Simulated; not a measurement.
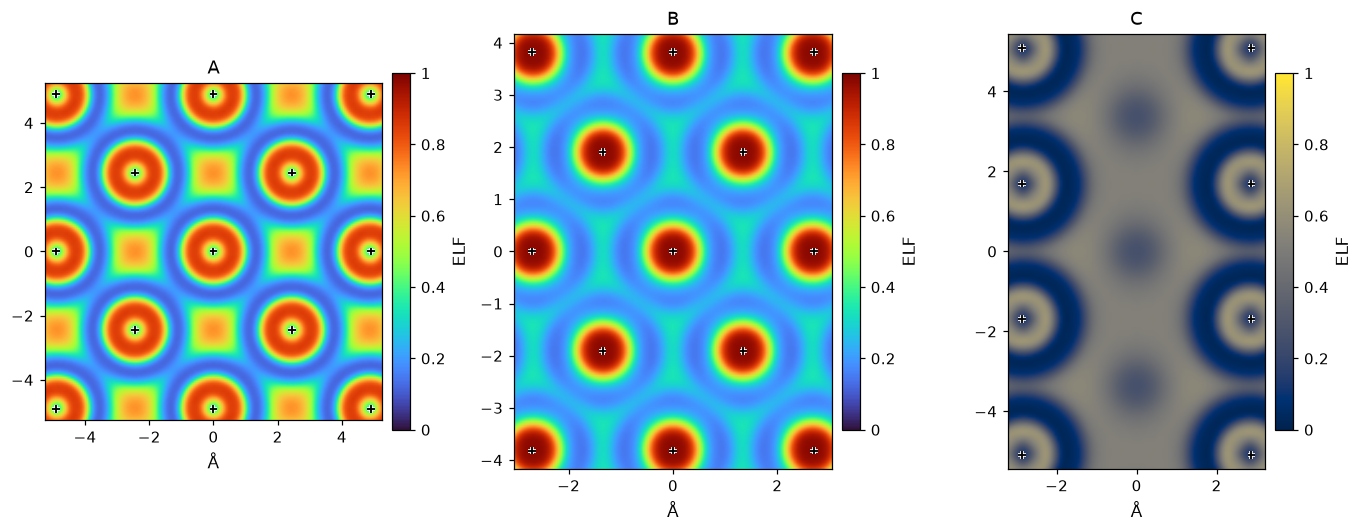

The ELF of 3 systems, each on a plane through atoms (crosses mark nuclei in the plane).

Computed with DFT, LDA (PW92), plane waves (420 eV) with PAW, scalar-relativistic.

System 1: Na, the (100) plane of the conventional cell. Space group P6/mmm; set up as Na, omega (AlB2-type); a generated structure, not necessarily the stable one; changed on purpose from its base cell (volume × 0.96); computed without spin polarisation.

```yaml
crystal:
  lattice:
    - [5.73697, 0.00000, 0.00000]
    - [-2.86849, 4.96836, 0.00000]
    - [0.00000, 0.00000, 3.39236]
  atoms:
    - { symbol: Na, position: [0.00000, 0.00000, 0.00000] }
    - { symbol: Na, position: [0.33333, 0.66667, 0.50000] }
    - { symbol: Na, position: [0.66667, 0.33333, 0.50000] }
```

System 2: Co, the (110) plane of the conventional cell. Space group Im-3m; set up as Co, bcc; a generated structure, not necessarily the stable one; a base cell at its own volume; computed pressure about 10 GPa in this cell; spin-polarised.

```cif
data_structure
_symmetry_space_group_name_H-M 'P 1'
_symmetry_Int_Tables_number 1
_cell_length_a 2.7004
_cell_length_b 2.7004
_cell_length_c 2.7004
_cell_angle_alpha 90.000
_cell_angle_beta 90.000
_cell_angle_gamma 90.000
_cell_volume 19.69
loop_
_atom_site_label
_atom_site_type_symbol
_atom_site_fract_x
_atom_site_fract_y
_atom_site_fract_z
_atom_site_occupancy
Co1 Co 0.00000 0.00000 0.00000 1
Co2 Co 0.50000 0.50000 0.50000 1
```

System 3: Y, the (100) plane of the conventional cell. Space group Fm-3m; set up as Y, fcc; a generated structure, not necessarily the stable one; a base cell at its own volume; computed without spin polarisation.

```yaml
crystal:
  lattice:
    - [4.90659, 0.00000, 0.00000]
    - [0.00000, 4.90659, 0.00000]
    - [0.00000, 0.00000, 4.90659]
  atoms:
    - { symbol: Y, position: [0.00000, 0.00000, 0.00000] }
    - { symbol: Y, position: [0.50000, 0.50000, 0.00000] }
    - { symbol: Y, position: [0.50000, 0.00000, 0.50000] }
    - { symbol: Y, position: [0.00000, 0.50000, 0.50000] }
```

Q: Match each panel to its system.

A: Panel A is system 3, Y: the plane holds Y. Y–Y (3.47 Å): the ELF is about 0.20 at the midpoint: no shared electron pair shows on this line. Panel B is system 2, Co: the plane holds Co. Co–Co (2.34 Å): the ELF is about 0.25 at the midpoint; no shared electron pair shows on this line. Panel C is system 1, Na: the plane holds Na. Na–Na (3.39 Å): the ELF is about 0.30 at the midpoint.

Timing: 3 timed runs behind this needed 0.9 to 5.3 s of wall time each, on 2 threads (processor not recorded). The program was a development build.
